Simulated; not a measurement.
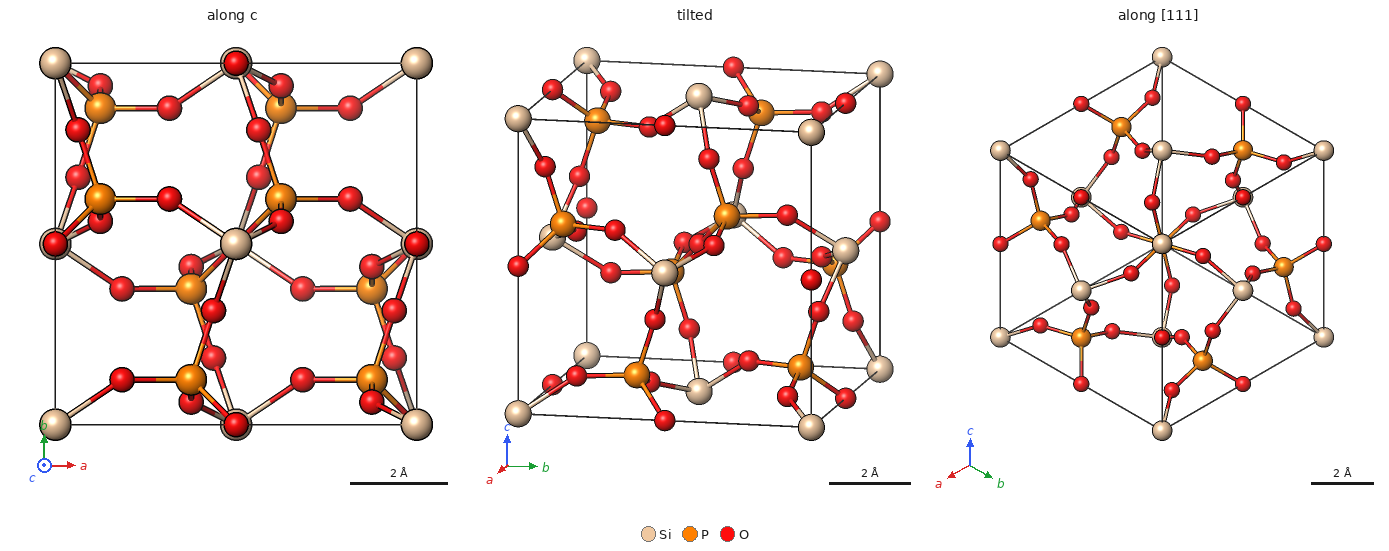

Drawn in the ball-and-stick manner and seen along the c axis, slightly off an axis and along [111]. One conventional unit cell is framed, with atoms on its boundary repeated.

Treated as bonds: O–P up to 2.01 Å, O–Si up to 2.05 Å (cut-off distances).

The composition is SiP2O7.

Q: Describe the environment of the P atoms.

A: Each P has four O in a distorted tetrahedral arrangement at about 1.5 to 1.6 Å.

Q: Describe the bonded network.

A: The bonds build a three-dimensional framework.

Origin of the cell: an entry, possibly a prediction, of the Crystallography Open Database. Earlier steps of the study may have refined or changed the cell and positions. It was run through an electronic-structure code as a DFT input.

The run behind this (40 atoms in its input) took 7.8 min of wall time on one thread of Arm Neoverse V1. The host was shared, and the program was a development build.
